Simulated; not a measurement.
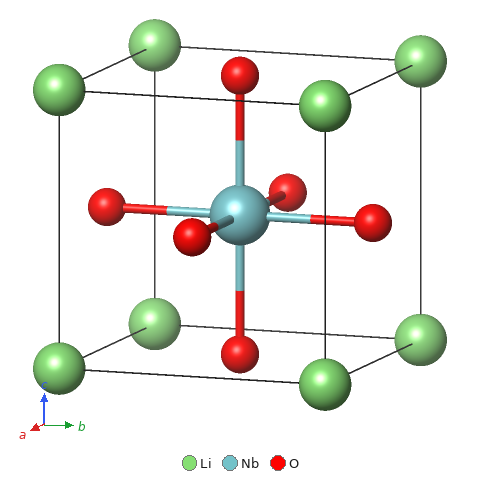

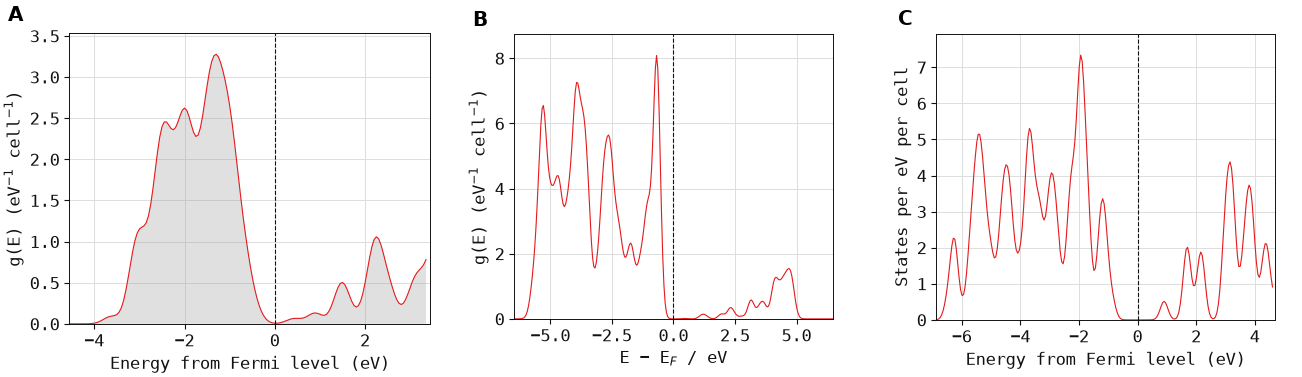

The first picture shows a structure, the second three computed total densities of states of different materials (energies from the Fermi level, put mid-gap where there is a gap; curves built from the levels of the k mesh are broadened by Gaussians of 0.3 to 0.4 eV). The structure was calculated with DFT, PBE, plane waves, PAW, no spin polarisation.

> Which plot belongs to the structure shown?

C. The structure is LiNbO₃, space group Pm-3m (No. 221), 5 atoms in the cell, cubic perovskite type, and the calculation gives a gap of 1.7 eV. The others: A is LaN, space group I4/mmm, 2 atoms in the cell, rocksalt type, uniaxial (x) strain +3.7% (HSE06, gap 0.8 eV); B is HgF₂, space group I4/mmm, 3 atoms in the cell, fluorite type, uniaxial (x) strain −2.1% (PBE, gap 0.9 eV).

Wall time of the runs: PBE single point (2 runs, 3 to 5 atoms), 1 to 1.3 s each on 2 to 4 threads; HSE06 single point (2 atoms), 38 s on 4 threads. The processor wasn't recorded. Each time covers all that its run computed. The program was a development build.
